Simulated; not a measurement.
**Geometry relaxation of WS₃**

WS₃ (4 atoms in the cell), computed with DFT PBEsol, scalar-relativistic, plane waves, PAW, no spin polarisation.

It belongs to a series of runs on one base structure; here: cell and atoms relaxed tightly for response.

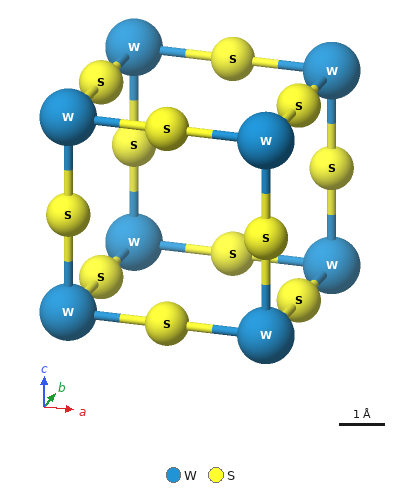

**Figure 1.** The structure as given in the input (ball-and-stick view of the cell of the calculation, seen at an oblique angle). An atom can appear more than once, as a periodic image. Near neighbours in the periodic cell (some may lie outside the picture): W has 6 S at 2.32 Å; S has 2 W at 2.32 Å.

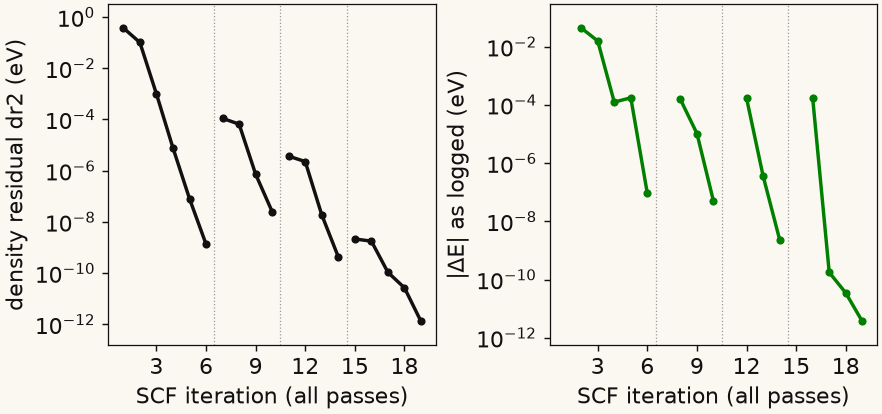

**Figure 2.** Convergence of the self-consistent field: density residual dr2 and size of the energy change against the SCF iteration. The dotted lines part the SCF passes of the relaxation: geometry steps, rejected trials and re-solves on a re-selected basis. The passes take 6, 4, 4 and 5 iterations.

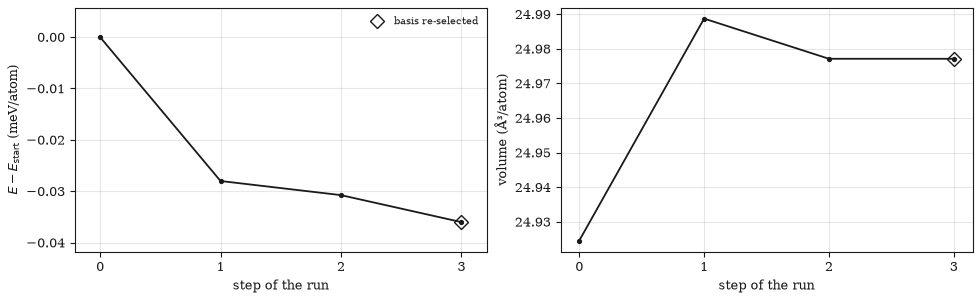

**Figure 3.** Progress of the relaxation, step by step (the first geometry is step 0 here and step 1 in the log). The atoms keep their places relative to the cell (all moves are under 0.005 Å). Cell: a = b = c 4.637 → 4.640 Å (+0.1 %). Volume +0.2 %. The space group stays Pm-3m (No. 221). After 2 geometry steps the energy has fallen by next to nothing (0.0 meV per atom). All forces vanish by symmetry, so only the cell relaxes. The pressure goes from 0.22 to 0.00 GPa. A last SCF at the same geometry on a re-selected plane-wave basis shifts the energy by next to nothing (0.0 meV per atom).

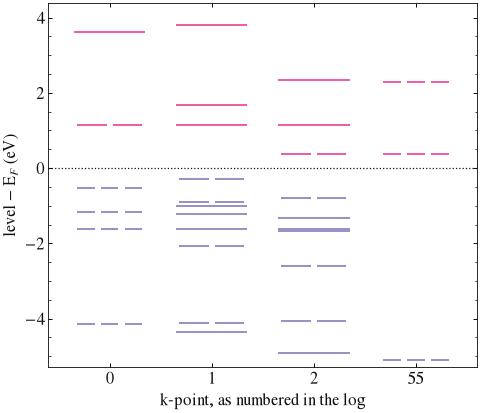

**Figure 4.** Kohn–Sham levels near the Fermi level (dotted) at the few k-points that the log prints; levels within 0.02 eV of each other stand side by side. The system is metallic on the full mesh.

These pictures come from the run below.

**The input**
```yaml
crystal:
  lattice:
    - [4.6369163511, 0.0, 0.0]
    - [0.0, 4.6369163511, 0.0]
    - [0.0, 0.0, 4.6369163511]
  atoms:
    - { symbol: W, position: [0.0, 0.0, 0.0] }
    - { symbol: S, position: [0.0, 0.0, 0.5] }
    - { symbol: S, position: [0.0, 0.5, 0.0] }
    - { symbol: S, position: [0.5, 0.0, 0.0] }
basis:
  ecutwfc: 420
kpoints:
  mp_grid: { grid: [10, 10, 10] }
hamiltonian:
  xc: pbesol
scf:
  occupations: { method: fermi_dirac, width: 0.15 }
output:
  forces: true
  stress: true
  eigenvalues: true
relax:
  adjacent_minimum: "off"
  f_tol: 0.001
  max_steps: 60
  cell: { stress_tol: 0.01 }
```

Launched with:
```bash
dft run input.yaml --threads 2 --pin off --max-ram 6144MiB --backend cpu --events-out ev --progress --plain --runs-dir out
```

**What the program printed**
```
band count auto-derived: 21 (N_el = 32.0; filled up to band 16; 20 by the electrons, moments and atoms)
Engine: dft, x86_64-unknown-linux-gnu
Pseudopotentials: kind: paw
Pseudopotential: W, paw, valence charge 14, recommended cutoff 420 eV (normal), W.paw
Pseudopotential: S, paw, valence charge 6, recommended cutoff 420 eV (normal), S.paw
Functional definition: PBEsol
  exchange = pbesol_x
  correlation = pbesol_c
Crystal: 4 atoms, lattice volume = 99.698 Å³
Basis set: ecut = 420 eV, 1935 PW (Γ), exchange–correlation on 64×64×64 points (8 copies of the dense FFT grid, shifted against one another)
Bands: 21, of which v1, the nominal top of the filled ones, is band 16 counted from 1 (15 counted from 0)
Symmetry: 48 space group operations
Space group: Pm-3m (ITA 221), of the structure as read, at distance tolerance 4.6e-5 Å
k-points: 56 of 1000
Non-local potential: W, projectors of the file, l = 0: 3, l = 1: 2, l = 2: 2, l = 3: 1
Non-local potential: S, projectors of the file, l = 0: 2, l = 1: 2, l = 2: 2
PAW form: soft (Blöchl's): semilocal exchange-correlation on the pseudo side does not see the compensation charge
PAW frozen core: W, regenerated for the run's functional, and the local potential with it (the file was generated under x = pbe(κ = 0.804, μ = 0.2195149727645171), c = pbe(β = 0.06672455060314922))
PAW frozen core: S, regenerated for the run's functional, and the local potential with it (the file was generated under x = pbe(κ = 0.804, μ = 0.2195149727645171), c = pbe(β = 0.06672455060314922))
PAW one-centre angular grid: W, 590 points (default); XC on 64 Gauss nodes
PAW one-centre angular grid: S, 110 points (default); XC on 64 Gauss nodes
Initial density: superposition of atomic densities (neutral atoms: chi_scale 0, normalization atom), corrected by the library's trained network
Initial wavefunctions: pseudopotential atomic-orbital guess
Functional: x = pbesol(κ = 0.804, μ = 0.12345679012345678), c = pbesol(β = 0.046)
SCF iter   1: F=—  HF=-12911.509112 eV  |F-HF|=—  |Δ(HF+E_count)|=         —  Δρ=1.32e-2  dr2=3.77e-1  ethr=1.77e-3  ⟨swp⟩=5.7  Hψ=13680  notcnv=0  defer=55
automatic band count: the SCF goes on with 26 bands, as 21 were too few: the levels above may hold too much charge
preconditioner: auto → LDOS  [metal: Δε(μ)=0.178 eV  Ē_g=10.799 eV  σ=0.150 eV  W_gap=0.28  n_scr=18 (ndim 8)  ℏωp=18.2 eV  f_vac=0.151  D(μ)=2.44/eV (n_scr^D=18)  β→1.0]
SCF iter   2: F=—  HF=-12911.464878 eV  |F-HF|=—  |Δ(HF+E_count)|=   4.42e-2  Δρ=6.81e-3  dr2=1.02e-1  ethr=1.18e-3  ⟨swp⟩=2.3  Hψ=2630  notcnv=0  defer=79
SCF iter   3: F=—  HF=-12911.449052 eV  |F-HF|=—  |Δ(HF+E_count)|=   1.58e-2  Δρ=7.59e-4  dr2=9.99e-4  ethr=3.17e-4  ⟨swp⟩=2.0  Hψ=1748  notcnv=0  defer=79
SCF iter   4: F=—  HF=-12911.448927 eV  |F-HF|=—  |Δ(HF+E_count)|=   1.25e-4  Δρ=9.73e-5  dr2=7.76e-6  ethr=3.12e-6  ⟨swp⟩=2.5  Hψ=2054  notcnv=0  defer=79
SCF iter   5: F=—  HF=-12911.449102 eV  |F-HF|=—  |Δ(HF+E_count)|=   1.76e-4  Δρ=8.91e-6  dr2=8.08e-8  ethr=3.13e-10  ⟨swp⟩=10.0  Hψ=9077  notcnv=0
SCF iter   6: F=-12911.449102 eV  HF=-12911.449102 eV  |F-HF|=2.35e-9  |Δ(HF+E_count)|=   9.10e-8  Δρ=1.65e-6  dr2=1.35e-9  ethr=2.53e-10  ⟨swp⟩=3.0  Hψ=5012  notcnv=0
SCF 1 converged in 6 iterations: F = -12911.449102 eV  dr2 = 1.35e-9
  greatest PAW one-centre occupation: 1.000 electrons in one spin orbital (limit 2), on the W atom at site 0 (counted from 0), in its partial waves of l = 0
relax step   1: F+E_penalty+E_count = -12911.44910230 eV  Δ(F+E_penalty+E_count) = +0.000e0 eV  max|allowed force component| = 2.679e-30 eV/Å  Δτ_max = 0.0000 Å  P = +0.216 GPa  Ω = 99.698 Å³  (6 SCF iters, dr2 threshold 1.00e-7 eV, accepted)
Crystal: 4 atoms, lattice volume = 99.955 Å³
Bands: 26, of which v1, the nominal top of the filled ones, is band 16 counted from 1 (15 counted from 0)
Initial density: handed on by an earlier stage of this run
Initial wavefunctions: those handed on with the density
iter 1 solved again at ethr=3.68e-7 eV; its pass at ethr=3.10e-3 eV (dr2=1.18e-4 eV) is discarded
SCF iter   1: F=—  HF=-12911.449069 eV  |F-HF|=—  |Δ(HF+E_count)|=         —  Δρ=2.11e-4  dr2=1.11e-4  ethr=3.68e-7  ⟨swp⟩=2.6  Hψ=6797  notcnv=0
preconditioner: auto → LDOS  [metal: Δε(μ)=0.167 eV  Ē_g=10.837 eV  σ=0.150 eV  W_gap=0.27  n_scr=18 (ndim 8)  ℏωp=18.2 eV  f_vac=0.146  D(μ)=2.17/eV (n_scr^D=18)  β→1.0]
SCF iter   2: F=—  HF=-12911.449224 eV  |F-HF|=—  |Δ(HF+E_count)|=   1.55e-4  Δρ=1.69e-4  dr2=6.57e-5  ethr=3.47e-7  ⟨swp⟩=2.2  Hψ=2113  notcnv=0
SCF iter   3: F=—  HF=-12911.449214 eV  |F-HF|=—  |Δ(HF+E_count)|=   1.04e-5  Δρ=2.18e-5  dr2=7.28e-7  ethr=2.05e-7  ⟨swp⟩=1.6  Hψ=1655  notcnv=0
SCF iter   4: F=-12911.449214 eV  HF=-12911.449214 eV  |F-HF|=2.19e-9  |Δ(HF+E_count)|=   4.96e-8  Δρ=4.43e-6  dr2=2.50e-8  ethr=3.65e-10  ⟨swp⟩=6.3  Hψ=6441  notcnv=0
SCF 2 converged in 4 iterations: F = -12911.449214 eV  dr2 = 2.50e-8
relax step   2: F+E_penalty+E_count = -12911.44921366 eV  Δ(F+E_penalty+E_count) = -1.114e-4 eV  max|allowed force component| = 1.265e-30 eV/Å  Δτ_max = 0.0000 Å  P = -0.048 GPa  Ω = 99.955 Å³  energy of the carried Pulay correction = -2.314e-5 eV  (4 SCF iters, dr2 threshold 1.17e-7 eV, accepted)
Crystal: 4 atoms, lattice volume = 99.908 Å³
iter 1 solved again at ethr=1.21e-8 eV; its pass at ethr=3.10e-3 eV (dr2=3.87e-6 eV) is discarded
SCF iter   1: F=—  HF=-12911.449054 eV  |F-HF|=—  |Δ(HF+E_count)|=         —  Δρ=3.91e-5  dr2=3.69e-6  ethr=1.21e-8  ⟨swp⟩=2.4  Hψ=6756  notcnv=0
preconditioner: auto → LDOS  [metal: Δε(μ)=0.167 eV  Ē_g=10.840 eV  σ=0.150 eV  W_gap=0.27  n_scr=18 (ndim 8)  ℏωp=18.2 eV  f_vac=0.146  D(μ)=2.17/eV (n_scr^D=18)  β→1.0]
SCF iter   2: F=—  HF=-12911.449225 eV  |F-HF|=—  |Δ(HF+E_count)|=   1.71e-4  Δρ=3.11e-5  dr2=2.27e-6  ethr=1.15e-8  ⟨swp⟩=2.6  Hψ=2403  notcnv=0
SCF iter   3: F=—  HF=-12911.449225 eV  |F-HF|=—  |Δ(HF+E_count)|=   3.64e-7  Δρ=3.35e-6  dr2=1.87e-8  ethr=7.08e-9  ⟨swp⟩=1.5  Hψ=1596  notcnv=0
SCF iter   4: F=-12911.449225 eV  HF=-12911.449225 eV  |F-HF|=1.09e-11  |Δ(HF+E_count)|=   2.37e-9  Δρ=6.08e-7  dr2=4.29e-10  ethr=1.77e-11  ⟨swp⟩=4.8  Hψ=4418  notcnv=0
SCF 3 converged in 4 iterations: F = -12911.449225 eV  dr2 = 4.29e-10
relax step   3: F+E_penalty+E_count = -12911.44922477 eV  Δ(F+E_penalty+E_count) = -1.111e-5 eV  max|allowed force component| = 1.393e-30 eV/Å  Δτ_max = 0.0000 Å  P = -0.000 GPa  Ω = 99.908 Å³  energy of the carried Pulay correction = -1.895e-5 eV  (4 SCF iters, dr2 threshold 5.67e-9 eV, accepted)
Initial wavefunctions: pseudopotential atomic-orbital guess (no wavefunctions were taken with the density)
iter 1 solved again at ethr=4.86e-7 eV; its pass at ethr=3.10e-3 eV (dr2=1.56e-4 eV) is discarded
SCF iter   1: F=—  HF=-12911.449075 eV  |F-HF|=—  |Δ(HF+E_count)|=         —  Δρ=3.13e-6  dr2=2.15e-9  ethr=4.86e-7  ⟨swp⟩=3.0  Hψ=11185  notcnv=0
eigensolver tolerance schedule: the retry pair's looser diagonalisation over-reported the residual by 72420.79 of it (diagonalisation noise at an unbounded share of the residual, at the tolerance the schedule requests for it); recorded, not acted on — ethr = c·dr2/N_el stays at c = 1.0e-1
SCF iter   2: F=—  HF=-12911.449246 eV  |F-HF|=—  |Δ(HF+E_count)|=   1.71e-4  Δρ=1.66e-6  dr2=1.77e-9  ethr=6.71e-12  ⟨swp⟩=4.3  Hψ=3895  notcnv=0
SCF iter   3: F=—  HF=-12911.449246 eV  |F-HF|=—  |Δ(HF+E_count)|=  1.76e-10  Δρ=6.30e-7  dr2=1.07e-10  ethr=5.54e-12  ⟨swp⟩=1.0  Hψ=1456  notcnv=0
SCF iter   4: F=—  HF=-12911.449246 eV  |F-HF|=—  |Δ(HF+E_count)|=  3.46e-11  Δρ=1.48e-7  dr2=2.66e-11  ethr=1.00e-12  ⟨swp⟩=2.5  Hψ=2367  notcnv=0
SCF iter   5: F=-12911.449246 eV  HF=-12911.449246 eV  |F-HF|=1.82e-12  |Δ(HF+E_count)|=  3.64e-12  Δρ=2.79e-8  dr2=1.30e-12  ethr=1.00e-12  ⟨swp⟩=6.0  Hψ=6655  notcnv=0
SCF 4 converged in 5 iterations: F = -12911.449246 eV  dr2 = 1.30e-12
relax step   4: F+E_penalty+E_count = -12911.44924597 eV  Δ(F+E_penalty+E_count) = -2.120e-5 eV  max|allowed force component| = 1.134e-30 eV/Å  Δτ_max = 0.0000 Å  P = -0.000 GPa  Ω = 99.908 Å³  stress off target by 1.20e-4 GPa  SCF on the basis re-selected at this cell (its energy is not comparable with the rows above)  (5 SCF iters)
basis re-selected at this cell: Δ(F+E_penalty+E_count) = -2.120e-5 eV, ΔP = +0.000 GPa vs the last step (what re-selecting the basis moved, of the pressure what is left beyond the Pulay correction that the steps carried, after the strain that the cell walked since its last selection, with what the two solves' SCF thresholds leave and, on support functions, any second-order correction that the steps lacked; it is no measure of the basis error at this ecutwfc). This SCF's stress stands 1.20e-4 GPa from its target on what of the cell is left free (relax.cell.stress_tol is 1.00e-2 GPa) and its largest allowed force component is 1.13e-30 eV/Å (relax.f_tol is 1.00e-3 eV/Å): within both
SCF converged after 5 iterations
Free energy (F): -12911.449246 eV
Harris-Foulkes:  -12911.449246 eV  (|F-HF|=1.82e-12)
Internal energy: -12911.281320 eV  (E = F + TS)
E sigma→0 (E₀):  -12911.365283 eV
Entropy (-TS):   -0.167926 eV (-41.982 meV/atom)
Fermi energy:    5.565260 eV
--- Per-component energies (eV) ---
  E_band       = -342.934141
  E_kinetic    = 769.003712
  E_local      = -2280.840817  (includes V_loc(G=0)·N_el)
  E_nonlocal   = 88.134990
  E_hartree    = 859.888857
  E_xc         = -551.026601
  E_vxc        = -497.251769  (∫ρ·V_xc dr)
  E_paw        = -10188.255969  (= ΣΔE_a)
  E_vpaw       = -141.757956  (= ΣTr[D̂ρ^β])
  E_aug_tail   = -0.000054  (compensation charges beyond the density's cutoff)
  E_ewald      = -1608.593079
  E_core_change = 0.407640  (= ΣΔE_core)
  E_smearing   = -0.167926  (= −TS)
  E_closure    = 0.000000  (closes the sum)
  Σ components = -12911.449246   (vs F -12911.449246, Δ=0.00e0)
--- Forces (eV/Å), atoms counted from 1 ---
  atom   1  W      0.00000000     0.00000000    -0.00000000
  atom   2  S      0.00000000    -0.00000000    -0.00000000
  atom   3  S     -0.00000000    -0.00000000     0.00000000
  atom   4  S     -0.00000000    -0.00000000     0.00000000
  max |Σ_I F_I| component: 7.23e-31 eV/Å
--- Stress (GPa, compression-positive) ---
       -0.000120      -0.000000      -0.000000
       -0.000000      -0.000120       0.000000
       -0.000000       0.000000      -0.000120
  P = ⅓ Tr σ = -0.0001 GPa (-0.001 kbar)
--- Band table (eV; the first three rows and the last of 56) ---
  k-point 0: bands = ["-69.4630", "-33.7192", "-33.7192", "-33.7192", "-8.5809", "-6.9458", "-6.9458", "1.4330", "1.4330", "1.4330", "3.9366", "3.9366", "3.9366", "4.4010", "4.4010", "4.4010", "5.0338", "5.0338", "5.0338", "6.7064", "6.7064", "9.1693", "11.6047", "12.8595", "12.8595", "16.1758"]
  k-point 1: bands = ["-69.4630", "-33.7200", "-33.7192", "-33.7192", "-8.5366", "-6.9432", "-6.9293", "1.2163", "1.4478", "1.4478", "3.5052", "3.5052", "3.9403", "4.3543", "4.5534", "4.6771", "4.6771", "5.2758", "5.2758", "6.7104", "7.2478", "9.3750", "11.8264", "12.9163", "13.0410", "16.0108"]
  k-point 2: bands = ["-69.4629", "-33.7219", "-33.7192", "-33.7192", "-8.4185", "-6.9364", "-6.8806", "0.6533", "1.4936", "1.4936", "2.9681", "2.9681", "3.9050", "3.9501", "4.2368", "4.7779", "4.7779", "5.9502", "5.9502", "6.7200", "7.8946", "10.0718", "12.4153", "13.1537", "13.5562", "15.6614"]
  k-point 55: bands = ["-69.4627", "-33.7266", "-33.7266", "-33.7266", "-6.5725", "-6.5725", "-6.5725", "-1.9171", "-0.3040", "-0.3040", "0.4671", "0.4671", "0.4671", "5.9406", "5.9406", "5.9406", "7.8408", "7.8408", "7.8408", "10.1188", "12.5150", "12.5150", "12.5150", "14.4306", "14.4306", "14.9191"]
--- Relaxed structure (3 steps of the walk, 3 accepted, 1 SCFs on fresh bases) ---
  F+E_penalty+E_count = -12911.44924597 eV   max|allowed force component| = 1.134e-30 eV/Å   (the final SCF, on the basis selected at the relaxed cell)
  cell:  # Å, volume = 99.9085 Å³
    - [4.640172637906837, 1.2839532962581572e-34, -1.6049416203226965e-35]
    - [3.209883240645393e-35, 4.640172637906837, 0.0]
    - [-1.6049416203226965e-35, 0.0, 4.640172637906837]
  atoms:
    - { symbol: W, position: [2.6512688215917845e-38, -1.0562824135066202e-40, -1.0562823993407688e-39] }
    - { symbol: S, position: [-1.7956800788593934e-39, -7.710861513731676e-39, 0.5] }
    - { symbol: S, position: [-8.555887433322765e-39, 0.5, 6.33769439447063e-40] }
    - { symbol: S, position: [0.5, -9.506541603525079e-40, -2.112564795531368e-40] }
```

**Trajectory as extended XYZ (Å, eV, eV/Å), 4 frames, from step=1 to step=4**
```
4
Lattice="4.6369 0.0000 0.0000 0.0000 4.6369 0.0000 0.0000 0.0000 4.6369" Properties=species:S:1:pos:R:3:forces:R:3 step=1 energy=-12911.44910 pressure_GPa=0.22
W     0.0000    0.0000    0.0000    0.0000   0.0000   0.0000
S     0.0000    0.0000    2.3185    0.0000   0.0000   0.0000
S     0.0000    2.3185    0.0000    0.0000   0.0000   0.0000
S     2.3185    0.0000    0.0000    0.0000   0.0000   0.0000
4
Lattice="4.6409 0.0000 0.0000 0.0000 4.6409 0.0000 0.0000 0.0000 4.6409" Properties=species:S:1:pos:R:3:forces:R:3 step=2 energy=-12911.44921 pressure_GPa=-0.05
W     0.0000    0.0000    0.0000    0.0000   0.0000   0.0000
S     0.0000    0.0000    2.3204    0.0000   0.0000   0.0000
S     0.0000    2.3204    0.0000    0.0000   0.0000   0.0000
S     2.3204    0.0000    0.0000    0.0000   0.0000   0.0000
4
Lattice="4.6402 0.0000 0.0000 0.0000 4.6402 0.0000 0.0000 0.0000 4.6402" Properties=species:S:1:pos:R:3:forces:R:3 step=3 energy=-12911.44923 pressure_GPa=-0.00
W     0.0000    0.0000    0.0000    0.0000   0.0000   0.0000
S     0.0000    0.0000    2.3201    0.0000   0.0000   0.0000
S     0.0000    2.3201    0.0000    0.0000   0.0000   0.0000
S     2.3201    0.0000    0.0000    0.0000   0.0000   0.0000
4
Lattice="4.6402 0.0000 0.0000 0.0000 4.6402 0.0000 0.0000 0.0000 4.6402" Properties=species:S:1:pos:R:3:forces:R:3 step=4 energy=-12911.44925 pressure_GPa=-0.00
W     0.0000    0.0000    0.0000    0.0000   0.0000   0.0000
S     0.0000    0.0000    2.3201    0.0000   0.0000   0.0000
S     0.0000    2.3201    0.0000    0.0000   0.0000   0.0000
S     2.3201    0.0000    0.0000    0.0000   0.0000   0.0000
```

**Key numbers**

```json
{"quantity": "outcome", "value": "converged"}
{"quantity": "space group (tolerance 0.01 Å)", "value": "Pm-3m (221)"}
{"quantity": "electrons treated", "value": "32"}
{"quantity": "free energy", "value": "−12911.4492 eV"}
{"quantity": "Fermi energy", "value": "5.565 eV"}
{"quantity": "gap on the k-point mesh", "value": "none (metallic)"}
{"quantity": "pressure", "value": "0.00 GPa"}
{"quantity": "final volume", "value": "99.91 Å³"}
{"quantity": "largest force (length of the vector) at the end", "value": "under 0.001 eV/Å"}
{"quantity": "final cell", "value": "a = 4.640 Å, b = 4.640 Å, c = 4.640 Å, α = 90.00°, β = 90.00°, γ = 90.00°"}
{"quantity": "hardware", "value": "2 threads of Intel Xeon @ 2.50GHz (Skylake/Cascade Lake), 189 GiB of memory available, shared host"}
{"quantity": "wall time", "value": "40 s (CPU time 73 s)"}
{"quantity": "peak memory", "value": "0.47 GiB"}
```

Results are sensitive to the k-point mesh. Spin–orbit coupling is left out, which matters for W.
